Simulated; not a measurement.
**Geometry relaxation of Al (part 2 of 2)**

Al (I4₁/amd, 2 atoms in the cell); DFT, PBE, PAW with the program's default frozen-core files, scalar-relativistic, no spin polarisation; cutoff 420 eV, 16×16×16 k-mesh, Fermi–Dirac smearing of 0.05 eV. The structure was built on a prototype by a generator; it need not be a known phase. It belongs to a series of runs on one base structure; here: cell relaxed at zero pressure.

Geometry of the input (Å; fractional positions):
```
-2.4898  2.4898  1.3694
2.4898  -2.4898  1.3694
2.4898  2.4898  -1.3694
Al -0.3750  -0.1250  -0.2500
Al 0.3750  0.1250  0.2500
```

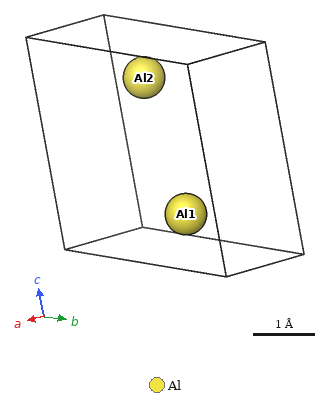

Fig. 1: The geometry at step 3 of the log (ball-and-stick view of the reduced cell, seen slightly off an axis; atoms are numbered from 1 in the order of the input).

**Log, continued**
```
SCF iter   1: F=—  HF=-1074.447426 eV  |F-HF|=—  |Δ(HF+E_count)|=         —  Δρ=6.35e-5  dr2=2.08e-6  ethr=3.26e-8  ⟨swp⟩=1.8  Hψ=21693  notcnv=0
preconditioner: auto → none  [metal: Δε(μ)=0.001 eV  Ē_g=8.165 eV  σ=0.050 eV  W_gap=0.01  n_scr=4 (ndim 8)  ℏωp=14.7 eV  f_vac=0.000  D(μ)=1.02/eV (n_scr^D=4)]
SCF iter   2: F=—  HF=-1074.447425 eV  |F-HF|=—  |Δ(HF+E_count)|=   1.14e-6  Δρ=2.39e-5  dr2=2.84e-7  ethr=3.26e-8  ⟨swp⟩=1.0  Hψ=2443  notcnv=0
SCF iter   3: F=-1074.447425 eV  HF=-1074.447425 eV  |F-HF|=3.12e-10  |Δ(HF+E_count)|=   7.77e-8  Δρ=1.81e-6  dr2=8.20e-10  ethr=2.49e-10  ⟨swp⟩=5.3  Hψ=10647  notcnv=0
SCF 5 converged in 3 iterations: F = -1074.447425 eV  dr2 = 8.20e-10
relax step   5: F+E_penalty+E_count = -1074.44742521 eV  Δ(F+E_penalty+E_count) = -1.138e-5 eV  max|allowed force component| = 1.301e-18 eV/Å  Δτ_max = 0.0000 Å  P = +0.005 GPa  Ω = 38.330 Å³  energy of the carried Pulay correction = -1.310e-3 eV  (3 SCF iters, dr2 threshold 1.50e-8 eV, accepted)
Initial wavefunctions: pseudopotential atomic-orbital guess (no wavefunctions were taken with the density)
iter 1 solved again at ethr=1.64e-8 eV; its pass at ethr=3.10e-3 eV (dr2=9.85e-7 eV) is discarded
SCF iter   1: F=—  HF=-1074.450348 eV  |F-HF|=—  |Δ(HF+E_count)|=         —  Δρ=1.24e-4  dr2=5.72e-7  ethr=1.64e-8  ⟨swp⟩=3.0  Hψ=27660  notcnv=0
preconditioner: auto → none  [metal: Δε(μ)=0.005 eV  Ē_g=8.165 eV  σ=0.050 eV  W_gap=0.02  n_scr=4 (ndim 8)  ℏωp=14.7 eV  f_vac=0.000  D(μ)=1.02/eV (n_scr^D=4)]
SCF iter   2: F=—  HF=-1074.450354 eV  |F-HF|=—  |Δ(HF+E_count)|=   6.41e-6  Δρ=6.30e-5  dr2=1.40e-7  ethr=9.53e-9  ⟨swp⟩=2.0  Hψ=3509  notcnv=0
SCF iter   3: F=—  HF=-1074.450357 eV  |F-HF|=—  |Δ(HF+E_count)|=   2.44e-6  Δρ=2.18e-6  dr2=5.14e-10  ethr=2.34e-9  ⟨swp⟩=2.0  Hψ=3517  notcnv=0
SCF iter   4: F=-1074.450357 eV  HF=-1074.450357 eV  |F-HF|=1.36e-12  |Δ(HF+E_count)|=   2.28e-9  Δρ=6.99e-8  dr2=8.00e-13  ethr=1.00e-12  ⟨swp⟩=5.5  Hψ=9157  notcnv=0
SCF 6 converged in 4 iterations: F = -1074.450357 eV  dr2 = 8.00e-13
relax step   6: F+E_penalty+E_count = -1074.45035652 eV  Δ(F+E_penalty+E_count) = -2.931e-3 eV  max|allowed force component| = 1.735e-18 eV/Å  Δτ_max = 0.0000 Å  P = +0.110 GPa  Ω = 38.330 Å³  stress off target by 1.38e-1 GPa  SCF on the basis re-selected at this cell (its energy is not comparable with the rows above)  (4 SCF iters)
basis re-selected at this cell: Δ(F+E_penalty+E_count) = -2.931e-3 eV, ΔP = +0.106 GPa vs the last step (what re-selecting the basis moved, of the pressure what is left beyond the Pulay correction that the steps carried, after the strain that the cell walked since its last selection, with what the two solves' SCF thresholds leave and, on support functions, any second-order correction that the steps lacked; it is no measure of the basis error at this ecutwfc). This SCF's stress stands 1.38e-1 GPa from its target on what of the cell is left free (relax.cell.stress_tol is 5.00e-2 GPa) and its largest allowed force component is 1.73e-18 eV/Å (relax.f_tol is 5.00e-3 eV/Å): not within both, so this SCF does not close the relaxation
Crystal: 2 atoms, lattice volume = 38.392 Å³
iter 1 solved again at ethr=1.92e-8 eV; its pass at ethr=3.10e-3 eV (dr2=1.15e-6 eV) is discarded
SCF iter   1: F=—  HF=-1074.450366 eV  |F-HF|=—  |Δ(HF+E_count)|=         —  Δρ=5.17e-5  dr2=1.29e-6  ethr=1.92e-8  ⟨swp⟩=2.1  Hψ=22287  notcnv=0
preconditioner: auto → none  [metal: Δε(μ)=0.001 eV  Ē_g=8.158 eV  σ=0.050 eV  W_gap=0.01  n_scr=4 (ndim 8)  ℏωp=14.7 eV  f_vac=0.000  D(μ)=1.02/eV (n_scr^D=4)]
SCF iter   2: F=—  HF=-1074.450365 eV  |F-HF|=—  |Δ(HF+E_count)|=   1.16e-6  Δρ=2.05e-5  dr2=1.88e-7  ethr=1.92e-8  ⟨swp⟩=1.0  Hψ=2443  notcnv=0
SCF iter   3: F=-1074.450365 eV  HF=-1074.450365 eV  |F-HF|=6.88e-10  |Δ(HF+E_count)|=   1.29e-7  Δρ=1.54e-6  dr2=6.98e-10  ethr=7.95e-10  ⟨swp⟩=6.4  Hψ=9239  notcnv=0
SCF 7 converged in 3 iterations: F = -1074.450365 eV  dr2 = 6.98e-10
relax step   7: F+E_penalty+E_count = -1074.45036516 eV  Δ(F+E_penalty+E_count) = -8.641e-6 eV  max|allowed force component| = 8.674e-19 eV/Å  Δτ_max = 0.0000 Å  P = +0.011 GPa  Ω = 38.392 Å³  energy of the carried Pulay correction = -2.063e-5 eV  (3 SCF iters, dr2 threshold 4.77e-8 eV, accepted)
iter 1 solved again at ethr=6.17e-9 eV; its pass at ethr=3.10e-3 eV (dr2=3.70e-7 eV) is discarded
SCF iter   1: F=—  HF=-1074.450387 eV  |F-HF|=—  |Δ(HF+E_count)|=         —  Δρ=2.03e-6  dr2=8.28e-10  ethr=6.17e-9  ⟨swp⟩=3.0  Hψ=28025  notcnv=0
preconditioner: auto → none  [metal: Δε(μ)=0.001 eV  Ē_g=8.157 eV  σ=0.050 eV  W_gap=0.01  n_scr=4 (ndim 8)  ℏωp=14.7 eV  f_vac=0.000  D(μ)=1.02/eV (n_scr^D=4)]
SCF iter   2: F=—  HF=-1074.450386 eV  |F-HF|=—  |Δ(HF+E_count)|=   5.71e-7  Δρ=1.02e-6  dr2=1.95e-10  ethr=1.38e-11  ⟨swp⟩=1.8  Hψ=2870  notcnv=0
SCF iter   3: F=-1074.450386 eV  HF=-1074.450386 eV  |F-HF|=4.55e-13  |Δ(HF+E_count)|=  1.22e-10  Δρ=3.59e-8  dr2=3.82e-13  ethr=1.00e-12  ⟨swp⟩=3.3  Hψ=10319  notcnv=0
SCF 8 converged in 3 iterations: F = -1074.450386 eV  dr2 = 3.82e-13
relax step   8: F+E_penalty+E_count = -1074.45038612 eV  Δ(F+E_penalty+E_count) = -2.096e-5 eV  max|allowed force component| = 2.168e-18 eV/Å  Δτ_max = 0.0000 Å  P = +0.011 GPa  Ω = 38.392 Å³  stress off target by 1.48e-2 GPa  SCF on the basis re-selected at this cell (its energy is not comparable with the rows above)  (3 SCF iters)
basis re-selected at this cell: Δ(F+E_penalty+E_count) = -2.096e-5 eV, ΔP = +0.000 GPa vs the last step (what re-selecting the basis moved, of the pressure what is left beyond the Pulay correction that the steps carried, after the strain that the cell walked since its last selection, with what the two solves' SCF thresholds leave and, on support functions, any second-order correction that the steps lacked; it is no measure of the basis error at this ecutwfc). This SCF's stress stands 1.48e-2 GPa from its target on what of the cell is left free (relax.cell.stress_tol is 5.00e-2 GPa) and its largest allowed force component is 2.17e-18 eV/Å (relax.f_tol is 5.00e-3 eV/Å): within both
SCF converged after 3 iterations
Free energy (F): -1074.450386 eV
Harris-Foulkes:  -1074.450386 eV  (|F-HF|=4.55e-13)
Internal energy: -1074.441993 eV  (E = F + TS)
E sigma→0 (E₀):  -1074.446190 eV
Entropy (-TS):   -0.008393 eV (-4.196 meV/atom)
Fermi energy:    6.162757 eV
--- Per-component energies (eV) ---
  E_band       = 13.817666
  E_kinetic    = 42.375887
  E_local      = 11.875257  (includes V_loc(G=0)·N_el)
  E_nonlocal   = 21.624546
  E_hartree    = 0.550579
  E_xc         = -77.896374
  E_vxc        = -55.790151  (∫ρ·V_xc dr)
  E_paw        = -934.697856  (= ΣΔE_a)
  E_vpaw       = -7.369028  (= ΣTr[D̂ρ^β])
  E_aug_tail   = -0.000004  (compensation charges beyond the density's cutoff)
  E_ewald      = -138.274028
  E_smearing   = -0.008393  (= −TS)
  E_closure    = 0.000000  (closes the sum)
  Σ components = -1074.450386   (vs F -1074.450386, Δ=0.00e0)
--- Forces (eV/Å), atoms counted from 1 ---
  atom   1  Al     0.00000000    -0.00000000     0.00000000
  atom   2  Al     0.00000000     0.00000000     0.00000000
  max |Σ_I F_I| component: 8.67e-19 eV/Å
--- Stress (GPa, compression-positive) ---
        0.014758       0.000000      -0.000000
        0.000000       0.014758      -0.000000
       -0.000000      -0.000000       0.004457
  P = ⅓ Tr σ = 0.0113 GPa (0.113 kbar)
--- Band table (eV; the first three rows and the last of 349) ---
  k-point 0: bands = ["-3.7419", "5.7529", "5.7529", "6.3493", "8.3507", "14.4607", "15.8974"]
  k-point 1: bands = ["-3.7010", "5.0078", "5.7898", "6.8567", "8.6939", "13.8590", "15.2604"]
  k-point 2: bands = ["-3.5781", "3.9867", "5.9008", "7.2636", "9.6239", "12.9033", "14.4034"]
  k-point 348: bands = ["0.9748", "0.9748", "1.9088", "1.9088", "14.4798", "14.4798", "19.7600"]
--- Relaxed structure (6 steps of the walk, 6 accepted, 2 SCFs on fresh bases) ---
  F+E_penalty+E_count = -1074.45038612 eV   max|allowed force component| = 2.168e-18 eV/Å   (the final SCF, on the basis selected at the relaxed cell)
  cell:  # Å, volume = 38.3918 Å³
    - [-2.6455853964873537, 2.6455853964873537, 1.3713062696086527]
    - [2.6455853964873537, -2.6455853964873537, 1.3713062696086527]
    - [2.6455853964873537, 2.6455853964873537, -1.3713062696086527]
  atoms:
    - { symbol: Al, position: [-0.375, -0.12499999999999999, -0.25] }
    - { symbol: Al, position: [0.375, 0.12499999999999999, 0.25] }
```

**File rho_z.tsv**
```
# z_ang	rho[e/angstrom^3]
# format = dft-planar-average/11
# lattice	-2.645585396	2.645585396	1.371306270
# lattice	2.645585396	-2.645585396	1.371306270
# lattice	2.645585396	2.645585396	-1.371306270
# sites	2
# site	13	-0.000000000	-1.322792698	-0.342826567
# site	13	0.000000000	1.322792698	0.342826567
0.000000	1.712697e-1
0.147586	1.696636e-1
0.295171	1.650701e-1
0.442757	1.584968e-1
0.590342	1.516241e-1
0.737928	1.460928e-1
0.885514	1.428327e-1
1.033099	1.421643e-1
1.180685	1.441516e-1
1.328271	1.486118e-1
1.475856	1.549851e-1
1.623442	1.619340e-1
1.771027	1.676997e-1
1.918613	1.708663e-1
2.066199	1.708663e-1
2.213784	1.676997e-1
2.361370	1.619340e-1
2.508956	1.549851e-1
2.656541	1.486118e-1
2.804127	1.441516e-1
2.951712	1.421643e-1
3.099298	1.428327e-1
3.246884	1.460928e-1
3.394469	1.516241e-1
3.542055	1.584968e-1
3.689641	1.650701e-1
3.837226	1.696636e-1
```

**File v_z.tsv**
```
# z_ang	v_es[eV]	v_tot[eV]
# format = dft-planar-average/11
# xc	pbe
# density_cutoff_ev	1680
# datasets	Al=:simpson_from_first_knot:soft
# lattice	-2.645585396	2.645585396	1.371306270
# lattice	2.645585396	-2.645585396	1.371306270
# lattice	2.645585396	2.645585396	-1.371306270
# sites	2
# site	13	-0.000000000	-1.322792698	-0.342826567
# site	13	0.000000000	1.322792698	0.342826567
0.000000	4.241160e0	-4.984888e0
0.147586	3.923567e0	-5.263123e0
0.295171	3.238951e0	-5.917228e0
0.442757	2.636183e0	-6.659299e0
0.590342	2.311038e0	-7.242204e0
0.737928	2.198900e0	-7.567174e0
0.885514	2.171157e0	-7.713883e0
1.033099	2.167465e0	-7.741102e0
1.180685	2.180105e0	-7.657477e0
1.328271	2.237310e0	-7.433422e0
1.475856	2.438864e0	-6.982834e0
1.623442	2.907319e0	-6.293572e0
1.771027	3.596123e0	-5.562486e0
1.918613	4.156498e0	-5.058352e0
2.066199	4.156498e0	-5.058352e0
2.213784	3.596123e0	-5.562486e0
2.361370	2.907319e0	-6.293572e0
2.508956	2.438864e0	-6.982834e0
2.656541	2.237310e0	-7.433422e0
2.804127	2.180105e0	-7.657477e0
2.951712	2.167465e0	-7.741102e0
3.099298	2.171157e0	-7.713883e0
3.246884	2.198900e0	-7.567174e0
3.394469	2.311038e0	-7.242204e0
3.542055	2.636183e0	-6.659299e0
3.689641	3.238951e0	-5.917228e0
3.837226	3.923567e0	-5.263123e0
```

**Trajectory as extended XYZ (Å, eV, eV/Å), 8 frames, from step=1 to step=8**
```
2
Lattice="-2.4898 2.4898 1.3694 2.4898 -2.4898 1.3694 2.4898 2.4898 -1.3694" Properties=species:S:1:pos:R:3:forces:R:3 step=1 energy=-1074.29160 pressure_GPa=10.09
Al    0.0000   -1.2449   -0.3424    0.0000   0.0000   0.0000
Al    0.0000    1.2449    0.3424    0.0000   0.0000   0.0000
2
Lattice="-2.6086 2.6086 1.3875 2.6086 -2.6086 1.3875 2.6086 2.6086 -1.3875" Properties=species:S:1:pos:R:3:forces:R:3 step=2 energy=-1074.44033 pressure_GPa=0.99
Al    0.0000   -1.3043   -0.3469    0.0000   0.0000   0.0000
Al    0.0000    1.3043    0.3469    0.0000   0.0000   0.0000
2
Lattice="-2.6327 2.6327 1.3787 2.6327 -2.6327 1.3787 2.6327 2.6327 -1.3787" Properties=species:S:1:pos:R:3:forces:R:3 step=3 energy=-1074.44663 pressure_GPa=0.18
Al    0.0000   -1.3163   -0.3447    0.0000   0.0000   0.0000
Al    0.0000    1.3163    0.3447    0.0000   0.0000   0.0000
2
Lattice="-2.6429 2.6429 1.3722 2.6429 -2.6429 1.3722 2.6429 2.6429 -1.3722" Properties=species:S:1:pos:R:3:forces:R:3 step=4 energy=-1074.44741 pressure_GPa=-0.01
Al    0.0000   -1.3215   -0.3431    0.0000   0.0000   0.0000
Al    0.0000    1.3215    0.3431    0.0000   0.0000   0.0000
2
Lattice="-2.6435 2.6435 1.3713 2.6435 -2.6435 1.3713 2.6435 2.6435 -1.3713" Properties=species:S:1:pos:R:3:forces:R:3 step=5 energy=-1074.44743 pressure_GPa=0.00
Al    0.0000   -1.3217   -0.3428    0.0000   0.0000   0.0000
Al    0.0000    1.3217    0.3428    0.0000   0.0000   0.0000
2
Lattice="-2.6435 2.6435 1.3713 2.6435 -2.6435 1.3713 2.6435 2.6435 -1.3713" Properties=species:S:1:pos:R:3:forces:R:3 step=6 energy=-1074.45036 pressure_GPa=0.11
Al    0.0000   -1.3217   -0.3428    0.0000   0.0000   0.0000
Al    0.0000    1.3217    0.3428    0.0000   0.0000   0.0000
2
Lattice="-2.6456 2.6456 1.3713 2.6456 -2.6456 1.3713 2.6456 2.6456 -1.3713" Properties=species:S:1:pos:R:3:forces:R:3 step=7 energy=-1074.45036 pressure_GPa=0.01
Al    0.0000   -1.3228   -0.3428    0.0000   0.0000   0.0000
Al    0.0000    1.3228    0.3428    0.0000   0.0000   0.0000
2
Lattice="-2.6456 2.6456 1.3713 2.6456 -2.6456 1.3713 2.6456 2.6456 -1.3713" Properties=species:S:1:pos:R:3:forces:R:3 step=8 energy=-1074.45039 pressure_GPa=0.01
Al    0.0000   -1.3228   -0.3428    0.0000   0.0000   0.0000
Al    0.0000    1.3228    0.3428    0.0000   0.0000   0.0000
```

**Results in brief**

| quantity | value |
| --- | --- |
| outcome | converged |
| space group (tolerance 0.01 Å) | I4₁/amd (141) |
| electrons treated | 6 |
| free energy | −1074.4504 eV |
| Fermi energy | 6.163 eV |
| pressure | 0.01 GPa |
| final volume | 38.39 Å³ |
| largest force (length of the vector) at the end | under 0.001 eV/Å |
| final cell | a = 3.985 Å, b = 3.985 Å, c = 3.985 Å, α = 96.80°, β = 96.80°, γ = 139.74° |
| hardware | 1 thread of Intel Xeon (Sapphire Rapids), 64 GiB of memory available, shared host |
| wall time | 24 s |
| peak memory | 0.46 GiB |
